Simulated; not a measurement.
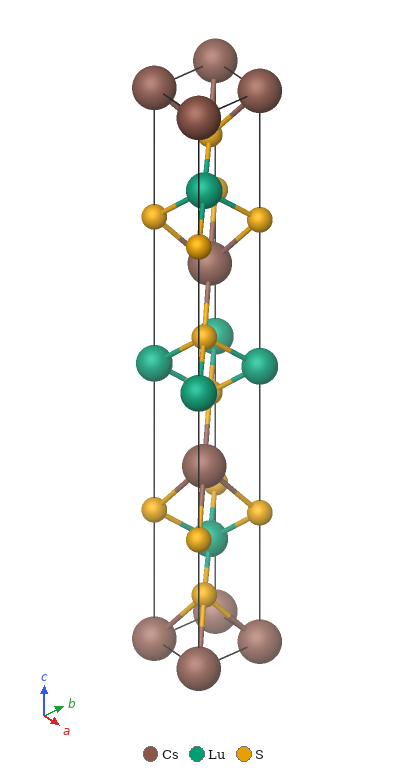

An orthographic ball-and-stick view of the structure, slightly off an axis. The lines enclose the conventional unit cell; boundary atoms appear with their images. Cell: a = 4.07 Å, b = 4.07 Å, c = 22.27 Å, α = 90.00°, β = 90.00°, γ = 120.00°.

Provenance: a generated cell, made by putting these elements into a known structure type (the compound may or may not exist in this form); not relaxed. It was run through an electronic-structure code as a DFT input.

Q: Give a description of the structure.

A: The structure is one of CsLuS2. The structure has R-3m (No. 166) symmetry and a rhombohedral (trigonal R) lattice. Prototype: α-NaFeO₂ type. The cell has 12 atoms, namely 3 Cs, 3 Lu, 6 S. Cs is linked to six S in a distorted octahedral arrangement at about 3.2 Å. About every Lu there are six S in an octahedral arrangement at about 2.8 Å. Each S has three Lu and three Cs in a distorted octahedral arrangement (about 2.8 Å to Lu, 3.2 Å to Cs). With all bonds counted the structure is a three-dimensional framework. Leaving out the bonds to Cs, what remains is LuS2 layers parallel to (001).

All computed values are from the program, DFT, PAW plane waves, r2SCAN. Settings: plane-wave cutoff 500 eV, k-points about 0.23 Å⁻¹ apart, Fermi-Dirac smearing of 0.021 eV, no spin polarisation.

Q: Predict the gap.

A: A semiconductor at this level, with a gap of 2.27 eV on the k-mesh.

Q: What charge does Bader's analysis assign to each element?

A: Cs +0.77 e; Lu +2.02 e; S -1.39 e.

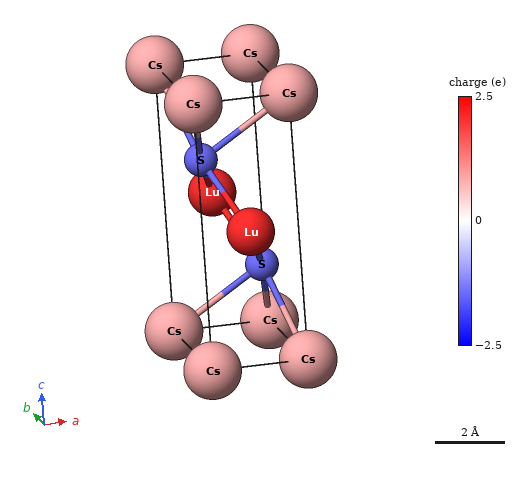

The atoms coloured by those charges. The run's cell of 4 atoms is drawn, so axes and origin can differ from the first picture.

Q: Has the structure come to rest?

A: No. The largest force is 1.56 eV/Å, on S. The pressure is 1.4 GPa. The stress isn't hydrostatic: its largest component is 5.4 GPa in size.

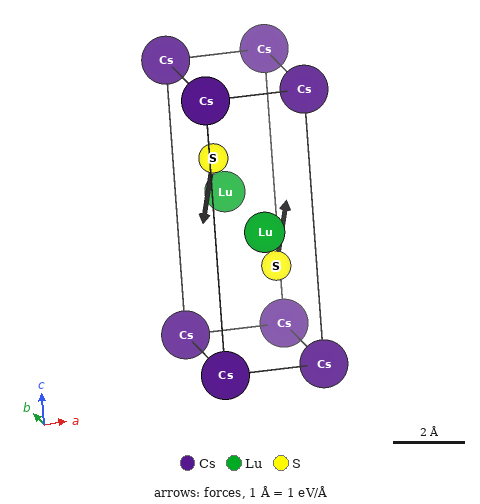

The forces as arrows. The run's cell of 4 atoms is drawn, so axes and origin can differ from the first picture.

The run behind this (4 atoms in its input) needed 43 s of wall time on one thread (processor not recorded). The program was a development build.
